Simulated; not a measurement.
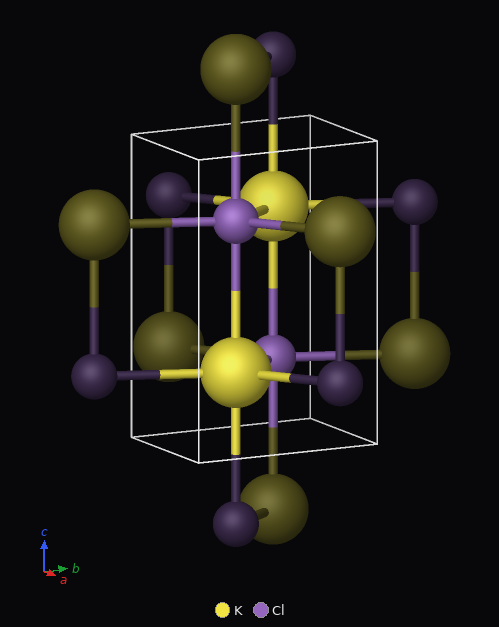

Ball-and-stick drawing of the structure, looking slightly off an axis. The frame is the conventional unit cell; atoms at its boundary are shown with their periodic copies. Atoms just outside the outline that bond to atoms inside are added, in fainter colours.

KCl, space group P6_3/mmc (No. 194), a = 5.344 Å, b = 5.344 Å, c = 6.405 Å, α = 90.00°, β = 90.00°, γ = 120.00°. Origin of the cell: a structure type filled with these elements by a generator (whether the compound takes this form wasn't checked). The cell was then strained or its atoms displaced on purpose. The program was used for an electronic-structure calculation on it.

This one geometry was computed with an electronic-structure code (DFT, plane waves, PAW) at three levels of theory: PBE, r2SCAN and HSE06. It was relaxed with r2SCAN and then strained.

How does the band gap change with the level of theory?

PBE: a gap of 4.72 eV, direct; r2SCAN: a gap of 5.31 eV, direct; HSE06: a gap of 5.96 eV, direct.

Collect the results in a table.

| level | cutoff (eV) | k-mesh of the run's cell | gap (eV) | pressure (GPa) |
| --- | --- | --- | --- | --- |
| PBE | 420 | 6×6×4 | 4.72 | 0.1 |
| r2SCAN | 500 | 6×6×4 | 5.31 | -0.4 |
| HSE06 | 420 | 6×6×4 | 5.96 | -0.1 |

Gaps are taken on the k-mesh or band path of each run.

Wall time of the runs with 4 atoms in the input: PBE single point, 2 s; r2SCAN single point, 5 s; HSE06 single point, 1.8 min. They ran on 4 threads (processor not recorded). Launch command: `dft run input.yaml --threads 4 --pin off --max-ram 3686MiB --backend cpu --events-out ev --progress --plain --runs-dir out`. Each time covers all that its run computed. The program was a development build.
